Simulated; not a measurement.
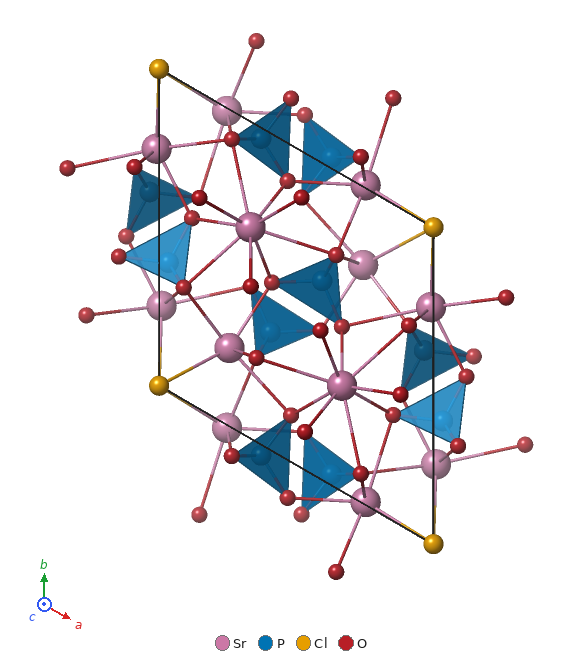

We look at a polyhedral model of the crystal along the c axis. The conventional unit cell is outlined; an atom on or near a face, edge or corner is repeated at each equivalent position. Some neighbours outside the box are added.

Edges and angles: a = 9.86 Å, b = 9.86 Å, c = 7.21 Å, α = 90.00°, β = 90.00°, γ = 120.00°.

The bonds drawn are Cl–Sr up to 3.86 Å, O–P up to 2.01 Å, O–Sr up to 3.16 Å (cut-off distances).

The composition is Sr$_{5}$P$_{3}$ClO$_{12}$.

Q: Give the coordination environment of O.

A: Each O has three Sr and one P (about 2.4 to 2.9 Å to Sr, 1.6 Å to P).

Q: Describe the connectivity.

A: With all bonds counted the structure is a three-dimensional framework. Leaving out the bonds to Sr, what remains is separate PO4 groups.

Q: How do the coordination polyhedra connect to each other, and what are they?

A: The polyhedra are PO4 tetrahedra; they share no atoms with one another.

The cell started as a structure as deposited in the Crystallography Open Database. Earlier steps of the study may have refined or changed the cell and positions. It was run through an electronic-structure code as a DFT input.

Time and hardware: the run behind this (42 atoms in its input) took 5.2 min on 4 threads (processor not recorded). Launch command: `dft run input.yaml --threads 4 --pin off --max-ram 8192MiB --backend cpu --events-out ev --progress --plain --runs-dir out`. The program was a development build.
